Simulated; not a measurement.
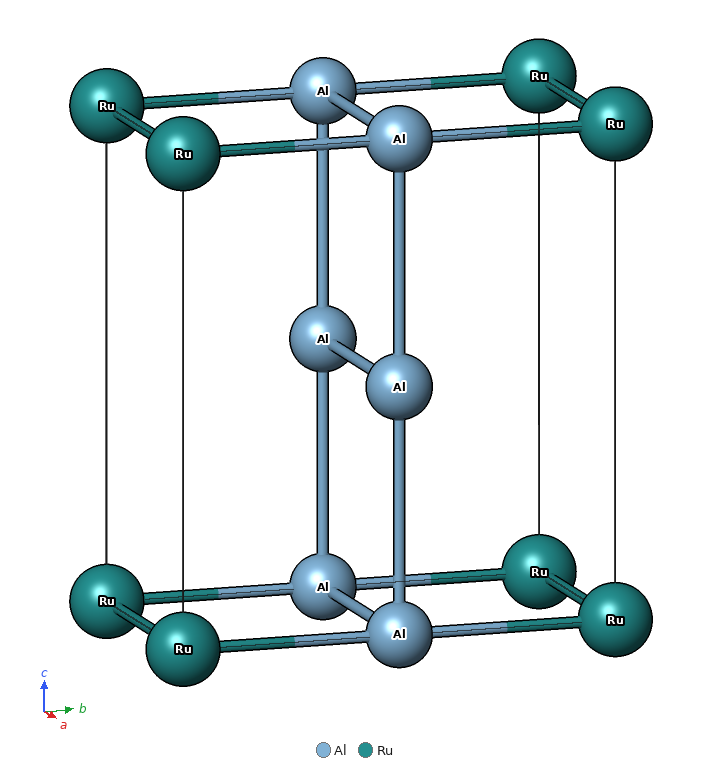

The image is a ball-and-stick drawing of a crystal, viewed slightly off an axis. The conventional unit cell is outlined; an atom on or near a face, edge or corner is repeated at each equivalent position. Cell: a = 2.54 Å, b = 4.75 Å, c = 5.29 Å, α = 90.00°, β = 90.00°, γ = 90.00°.

The model was built from a random cell made by a generator, so it need not be a real form of the compound. Earlier steps of the study may have refined or changed the cell and positions. It was run through an electronic-structure code as a DFT input.

> Explain the picture.

It has the composition Al$_{2}$Ru. The space group is Pmmm (No. 47); the lattice is primitive orthorhombic. The cell has 3 atoms, namely 2 Al, 1 Ru. Ru bonds to two Al and two Ru in a distorted square planar arrangement (about 2.4 Å to Al, 2.5 Å to Ru). Al takes two kinds of site: 1g with four Al in a square planar arrangement at about 2.5 to 2.6 Å; 1e with four Al and two Ru in a distorted octahedral arrangement (about 2.5 to 2.6 Å to Al, 2.4 Å to Ru). The bonds build a three-dimensional framework.

Theory: DFT PBE, scalar-relativistic, plane waves, PAW. Numerical settings: a kinetic-energy cutoff of 420 eV, k-points on an 18×10×10 grid, Gaussian smearing of 0.1 eV, no spin polarisation.

> What does the calculation say: metal or gapped?

No gap: in this calculation bands cross the Fermi level.

> How are the electrons shared out in a Bader analysis?

Al +0.22 to +0.80 e; Ru -1.01 e.

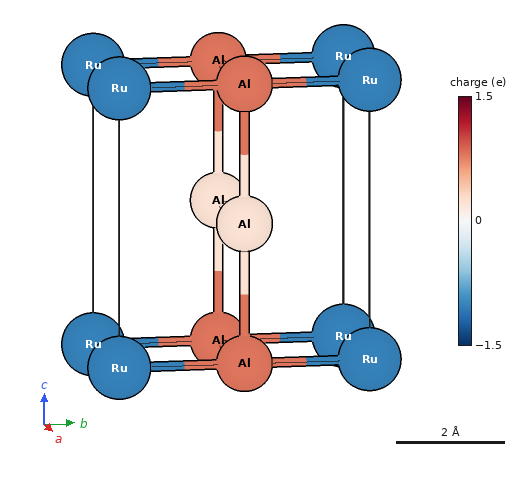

The atoms coloured by those charges. The run's cell of 3 atoms is drawn.

> Does this geometry sit at a stationary point of the energy?

Yes. All forces vanish to within 0.01 eV/Å. The pressure is 0.0 GPa, close to zero.

The PBE single point behind this (3 atoms in its input) took 83 s on one thread of Intel Xeon Platinum 8259CL (Skylake/Cascade Lake), with a peak memory of 0.73 GiB. Launch command: `dft run input.yaml --threads 1 --pin off --max-ram 2560MiB --backend cpu --events-out ev --progress --plain --runs-dir out`. The host was shared with other jobs. The program was a development build.
